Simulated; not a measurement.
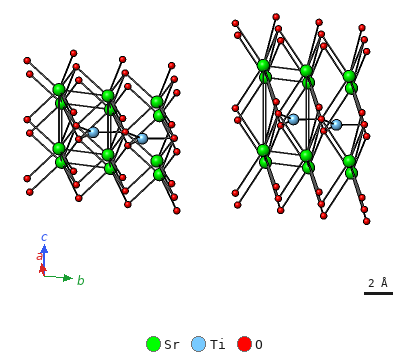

Two geometries of a crystal of SrTiO (a generated structure, set up in P-6m2), drawn at one scale. One is the start of a relaxation, the other its converged end. Style: ball-and-stick. Shown: the cell of the calculation, repeated 1 × 2 × 1 with one cell outlined, from a free direction.

Method: DFT PBE, scalar-relativistic, plane waves, PAW. (plane-wave cutoff 420 eV; k-point mesh 12 × 12 × 10; occupations gaussian; smearing width 0.1 eV; collinear spin; cell and atoms relaxed; force threshold 0.01 eV/Å; at most 80 steps)

### Which of the two is the end point?

The right one is the relaxed one. No atom moves by more than 0.005 Å relative to the cell. The volume changes by +10.6 %, with a = b 3.942 → 3.456 Å (−12.3 %), c 4.351 → 6.261 Å (+43.9 %). Some distances before and after: Sr–Ti 3.148 → 3.712 Å, O–Sr 3.148 → 3.712 Å, Sr–Sr 3.942 → 3.456 Å, O–Ti 2.276 → 1.995 Å. The space group stays P-6m2 (No. 187). After 16 accepted moves (21 points after the start) the energy has fallen by 1.289 eV per cell of the calculation. All forces vanish by symmetry, so only the cell relaxes. Pressure: −2.38 GPa at the start and 0.01 GPa at the end. The line search rejected the trial step at point 8 of the run, counted from 0. At 4 points the geometry stayed and the basis and grid were re-selected for the new cell (energy shift of 0.188 eV per cell of the calculation at most each time). The program noted that the starting moments weren't kept. Cost: 17 min on 1 thread of Arm Neoverse V2, with other jobs on the host, peak memory 0.56 GiB.
